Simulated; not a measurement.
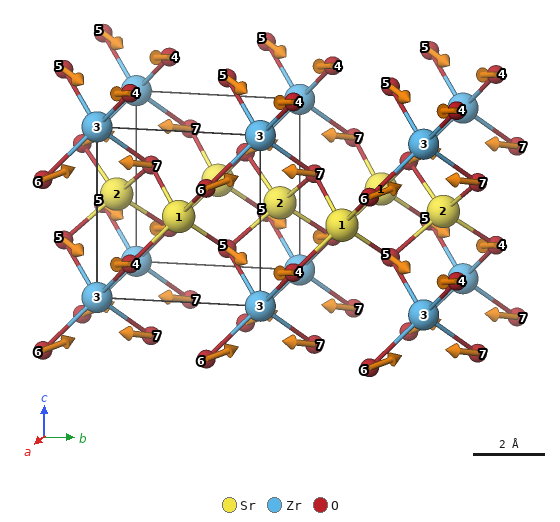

A relaxation of solid Sr2ZrO4 (built on the Cu2HgI4-111 type type). The starting structure is drawn; orange arrows show the displacements (the part carried along by the change of the cell is left out), 2 times their true length.

Style: ball-and-stick. Shown: the cell of the calculation, repeated 1 × 2 × 1 with one cell outlined, slightly off an axis.

Theory: DFT, PBEsol, plane waves, PAW. Settings: plane-wave cutoff 420 eV; k-point mesh 4 × 4 × 4; occupations fermi dirac; smearing width 0.03 eV; no spin polarisation; cell and atoms relaxed; force threshold 0.01 eV/Å; at most 120 steps.

Q: What happened in the run?

A: The largest moves relative to the cell, 0.56 Å, are those of O4, O5, O6 and O7. O4 goes along [−2 −2 −1]. Sr and Zr stay in place. Cell: a = b 4.754 → 6.010 Å (+26.4 %), c 4.954 → 4.028 Å (−18.7 %). Volume +29.9 %. Among the contacts that change: Sr1–Sr2 3.362 → 4.250 Å, Sr1–O4 2.043 → 2.406 Å, Zr3–O4 2.228 → 1.972 Å, Sr1–Zr3 3.433 → 3.617 Å. Among the angles between lasting bonds that change: O4–Sr1–O7 114.2° → 84.1°, O4–Sr1–O5 111.1° → 128.0°, O4–Sr1–O6 103.2° → 119.1°. The space group stays P-42m (No. 111). The energy falls by 8.802 eV per cell of the calculation in 18 accepted moves (23 points after the start). The largest force component goes from 6.7 to 0.0056 eV/Å. The pressure goes from 24.61 to 0.02 GPa. The line search rejected the trial step at point 11 of the run, counted from 0. The SCF was repeated 4 times at an unchanged geometry on a basis and grid sized afresh for the cell, which shifted the energy by 0.435 eV per cell of the calculation at most. Cost: 39 s on 4 threads of Arm Neoverse V2, with other jobs on the host, peak memory 0.46 GiB.
